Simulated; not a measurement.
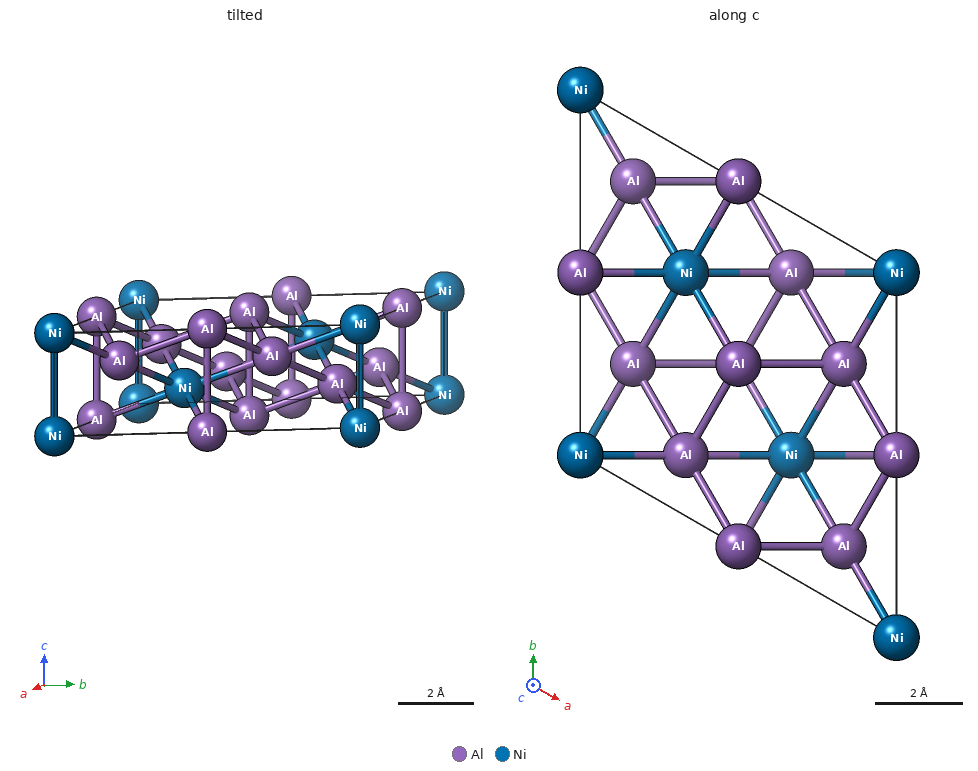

The figure gives a ball-and-stick picture of the atoms, viewed slightly off an axis and along the c axis. The parallelepiped is the conventional unit cell. Cell: a = 8.47 Å, b = 8.47 Å, c = 2.79 Å, α = 90.00°, β = 90.00°, γ = 120.00°.

The structure comes from a structure type filled with these elements by a generator (whether the compound takes this form wasn't checked). Earlier steps of the study may have refined or changed the cell and positions. The program was used for an electronic-structure calculation on it.

### Describe the crystal.

The stoichiometry is Al3Ni. The symmetry is that of R-3m (No. 166), on a rhombohedral (trigonal R) lattice. With Z = 3, the cell contains 9 Al, 3 Ni. Al bonds to six Al and two Ni in a distorted cubic arrangement (about 2.6 to 2.8 Å to Al, 2.6 Å to Ni). Each Ni has six Al and two Ni in a distorted cubic arrangement (about 2.6 Å to Al, 2.8 Å to Ni). The bonds build a three-dimensional framework.

Theory: DFT PBE, scalar-relativistic, plane waves, PAW. Numerical settings: cutoff 420 eV, k-points about 0.13 Å⁻¹ apart, Gaussian smearing of 0.1 eV, no spin polarisation (a spin-restricted run, not always the ground state).

### Does it come out as a metal, or with a gap?

No gap: in this calculation bands cross the Fermi level.

### How charged are the atoms, by the Bader scheme?

Al +0.31 e; Ni -0.93 e.

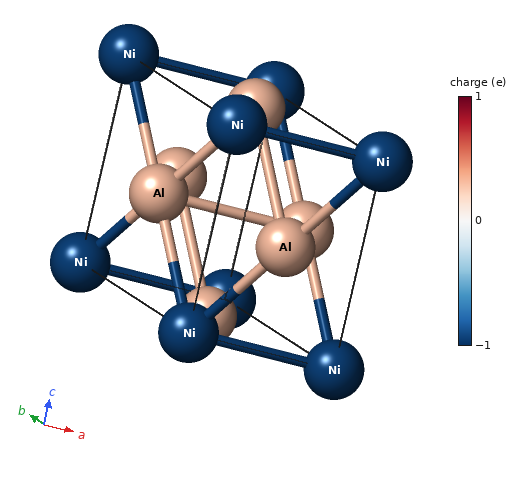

The atoms coloured by those charges. The run's cell of 4 atoms is drawn in a reduced setting, so axes and origin can differ from the first picture.

### Does the calculation find this structure at rest?

Yes. All forces vanish to within 0.01 eV/Å. The pressure is 0.0 GPa, close to zero.

Run time: the PBE single point behind this (4 atoms in its input) needed 5.1 min of wall time on one thread of Intel Xeon at 2.5 GHz (Skylake/Cascade Lake), with a peak memory of 1.2 GiB. Command: `dft run input.yaml --threads 1 --pin off --max-ram 2560MiB --backend cpu --events-out ev --progress --plain --runs-dir out`. The host was shared, so the time is rough. The program was a development build.
